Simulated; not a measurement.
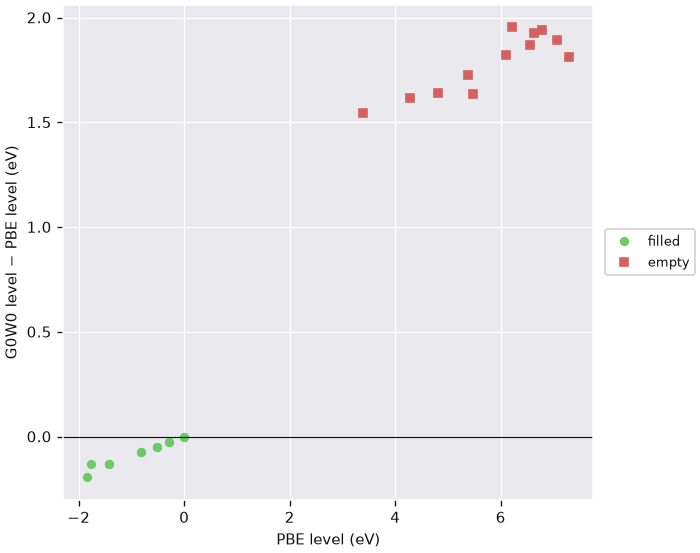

Change of each level from PBE to G0W0 against its PBE energy, both sets counted from their own valence top.

System: antifluorite-type Li$_{2}$S, space group Fm-3m, 3 atoms in the primitive cell, relaxed with r2SCAN; cubic a = 5.691 Å. Starting point: PBE, built-in PAW set, no spin polarisation, no spin-orbit coupling, 4×4×4 k mesh, 420 eV cutoff, fixed occupations. Many-body step: G0W0 with empty bands 137, screening cutoff 120 eV and frequency treatment contour deformation.

> By how much does the gap open?

Over the k points that were corrected, the smallest gap goes from 3.38 eV in PBE (Γ to X) to 4.93 eV in G0W0 (Γ to X), a change of +1.55 eV (+46 %).

> Is the valence band stretched or squeezed?

Down to 1.8 eV under the top, the filled levels drop by about 0.09 eV more for each eV of depth, so the valence band is stretched by about 9 %.

> What are the quasiparticle weights at the band edges?

The quasiparticle weight (renormalisation factor) lies between 0.76 and 0.82 for the top filled and first empty levels.

| k point | PBE direct gap (eV) | G0W0 direct gap (eV) |
| --- | --- | --- |
| Γ | 4.28 | 5.90 |
| X | 4.81 | 6.49 |
| L | 6.62 | 8.49 |

The k mesh is coarse (spacing up to 0.48 Å⁻¹), so the values aren't converged. The cell was built by a generator and needn't be a form met in nature. Bands, cutoffs and mesh are finite, so these values aren't at the basis limit.

Timing: the run behind this (3 atoms in its input) took 5.7 s of wall time on 2 threads of Arm Neoverse V2, with a peak memory of 0.31 GiB. The command was `dft run input.yaml --threads 2 --pin off --max-ram 2211MiB --backend cpu --events-out ev --progress --plain --runs-dir out`. The host was shared with other jobs. The program was a development build.
